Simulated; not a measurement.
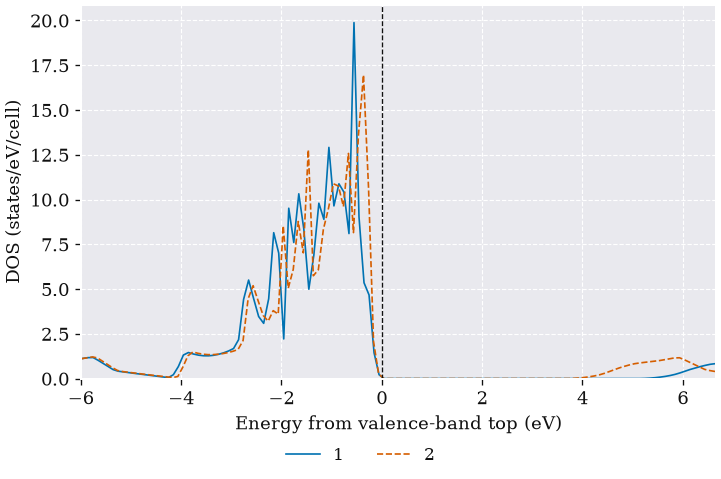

Total densities of states of PbF$_{4}$, space group I4/mmm, 5 atoms in the cell, SnF4 type, by two methods on the same cell. Each is counted from its own valence-band top.

Question: Which curve is which? The methods: HSE06, PBE0 form with exact-exchange fraction from the inverse dielectric constant.

Answer: 1 is PBE0 form with exact-exchange fraction from the inverse dielectric constant; 2 is HSE06. PBE0 form with exact-exchange fraction from the inverse dielectric constant gives a gap of 5.09 eV and HSE06 gives a gap of 3.67 eV.

Settings. PBE0 form with exact-exchange fraction from the inverse dielectric constant: DFT PBE0 form with exact-exchange fraction from the inverse dielectric constant, scalar-relativistic, plane waves, PAW, no spin polarisation, 4×4×4 k mesh, 420 eV cutoff, Gaussian smearing of 0.05 eV. HSE06: DFT HSE06, scalar-relativistic, plane waves, PAW, no spin polarisation, 4×4×4 k mesh, 420 eV cutoff.

The atoms aren't at rest in this cell (largest force 1.0 eV/Å), so the relaxed material can differ. Spin-orbit coupling is left out, which matters for Pb.

Of two timed runs behind this (inputs of 5 atoms), the shorter took 14 s of wall time and the longer 36 s, on 4 threads of Arm Neoverse V1. Among them: HSE06 single point, 14 s. The hosts were shared, so the times are rough. The program was a development build.
